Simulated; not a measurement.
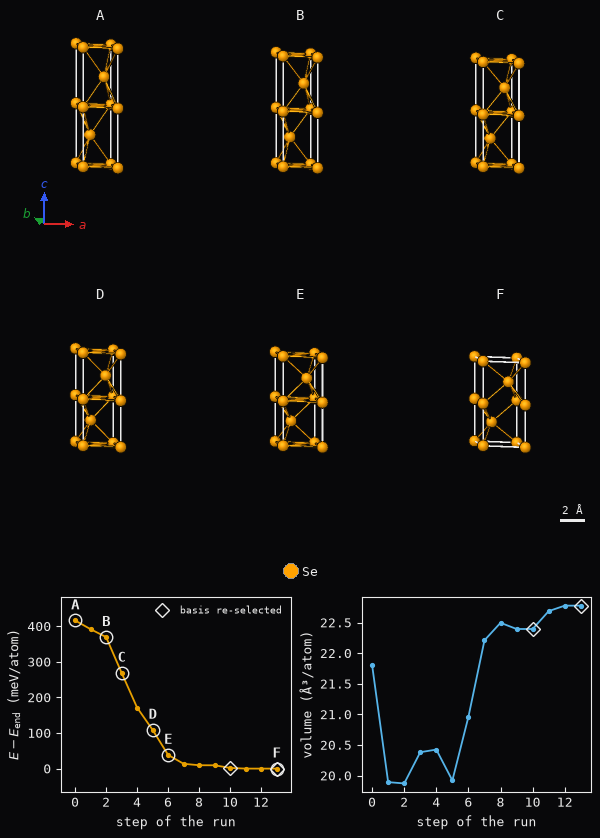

Frames of a relaxation of solid Se (a generated structure, set up in P6_3/mmc), marked on the history of the run. The picture is a ball-and-stick view of the cell of the calculation, seen slightly off an axis.

Phase: dhcp.

Computed with DFT, PBE, plane waves (420 eV) with PAW, scalar-relativistic.

Input
```yaml
crystal:
  lattice:
    - [3.1360302227, 0.0, 0.0]
    - [-1.5680151114, 2.7158818399, 0.0]
    - [0.0, 0.0, 10.2422747074]
  atoms:
    - { symbol: Se, position: [0.0, 0.0, 0.0] }
    - { symbol: Se, position: [0.0, 0.0, 0.5] }
    - { symbol: Se, position: [0.3333333333, 0.6666666667, 0.25] }
    - { symbol: Se, position: [0.6666666667, 0.3333333333, 0.75] }
hamiltonian:
  xc: pbe
  pseudopotentials:
    kind: paw
    paw:
      Se: "pseudopotentials/Se.paw"
basis:
  ecutwfc: 420
  fft_grid_basis: typed
kpoints:
  mp_grid: { grid: [12, 12, 3], shift: [0, 0, 0] }
magnetization:
  spin_polarized: false
scf:
  occupations: { method: fermi_dirac, width: 0.1 }
relax:
  max_steps: 60
  f_tol: 0.01
  cell: {}
```

Run as
```bash
dft run input.yaml --threads 1 --pin off --max-ram 3584MiB --backend cpu --events-out ev --progress --plain --runs-dir out
```

Q: Describe the path.

A: Over 11 accepted moves (13 points after the start) the energy falls by 416 meV per atom. All forces vanish by symmetry, so only the cell relaxes. Pressure: −3.88 GPa at the start and −0.02 GPa at the end. At 2 points the geometry stayed and the basis and grid were re-selected for the new cell (energy shift of 7.4 meV per atom at most each time). No atom moves by more than 0.005 Å relative to the cell. The volume changes by +4.4 %, with a = b 3.136 → 3.808 Å (+21.4 %), c 10.242 → 7.255 Å (−29.2 %). Some distances before and after: Se1–Se1 3.136 → 3.808 Å, Se1–Se3 3.136 → 2.850 Å. The space group stays P6_3/mmc (No. 194). Energy changes below include the shifts from bases selected anew. From step 0 to 2: volume −8.9 %, energy −46.7 meV per atom. From step 2 to 3: volume +2.6 %, energy −100 meV per atom. From step 3 to 5: volume −2.3 %, energy −160 meV per atom. From step 5 to 6: volume +5.2 %, energy −70.4 meV per atom. From step 6 to 13: volume +8.7 %, energy −38.6 meV per atom.

```csv
step,"E − E(0), meV/atom","pressure, GPa","volume, Å³/atom",note
0,0.00,-3.88,21.809,
1,-24.59,1.87,19.894,
2,-46.73,2.01,19.872,
3,-147.14,0.80,20.382,
4,-244.82,2.17,20.425,
5,-307.31,6.04,19.921,
6,-377.69,3.51,20.960,
7,-402.68,-0.01,22.211,
8,-406.81,-0.34,22.497,
9,-406.93,-0.01,22.395,
10,-414.34,0.61,22.395,"same geometry, new basis"
11,-416.24,0.23,22.687,
12,-416.29,-0.02,22.777,
13,-416.31,-0.02,22.777,"same geometry, new basis"
```

Time and hardware: the PBE relaxation behind this (4 atoms in its input) took 1.9 min (wall time) on one thread of Intel Xeon Platinum 8259CL (Skylake/Cascade Lake). The host was shared, so the time is rough. The program was a development build.
